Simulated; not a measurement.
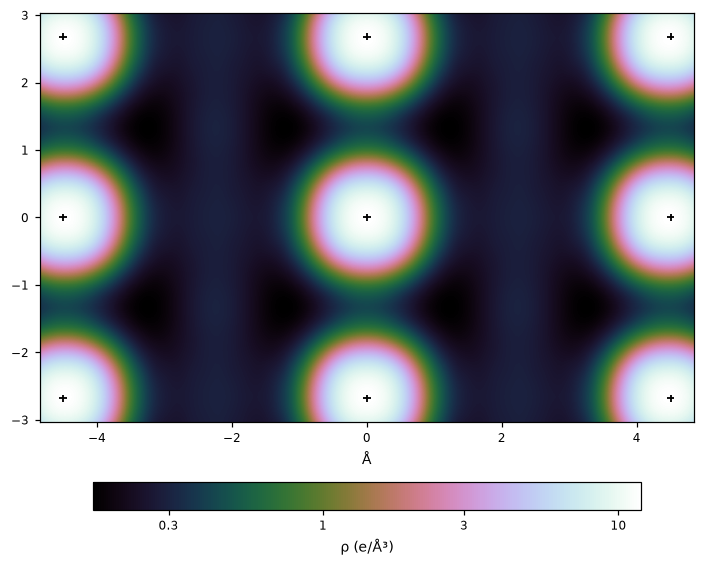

The valence pseudo-density on a plane through atoms (crosses mark nuclei in the plane).

These are results of DFT, r2SCAN, plane waves (500 eV) with PAW, scalar-relativistic, not measurements.

Candidates:
A. Bi, a = 3.55 Å, b = 3.55 Å, c = 11.91 Å, α = 90.00°, β = 90.00°, γ = 120.00°. Space group P6₃/mmc; set up as Bi, dhcp; a generated structure, not necessarily the stable one; changed on purpose from its base cell (volume × 1.04); computed pressure about −2 GPa in this cell.
B. Pt, a = 4.50 Å, b = 4.50 Å, c = 2.68 Å, α = 90.00°, β = 90.00°, γ = 120.00°. Space group P6/mmm; set up as Pt, omega (AlB2-type); a generated structure, not necessarily the stable one; a base cell at its own volume.
C. Cs, a = 4.96 Å, b = 4.96 Å, c = 4.96 Å, α = 90.00°, β = 90.00°, γ = 90.00°. Space group Pm-3m; set up as Cs, simple cubic; a generated structure, not necessarily the stable one; changed on purpose from its base cell (volume × 0.96); computed without spin polarisation.

### Which system is this?

Candidate B: Pt on the (100) plane of the conventional cell, which holds Pt. Pt–Pt (2.68 Å): ρ is about 0.43 e/Å³ halfway.

Timing: 3 timed runs behind this (r2SCAN equation of state) took 10 to 37 s of wall time each, on one thread of Intel Xeon Platinum 8259CL (Skylake/Cascade Lake). Launch command: `dft run input.yaml --threads 1 --pin off --max-ram 3584MiB --backend cpu --events-out ev --progress --plain --runs-dir out`. The hosts were shared, and the program was a development build.
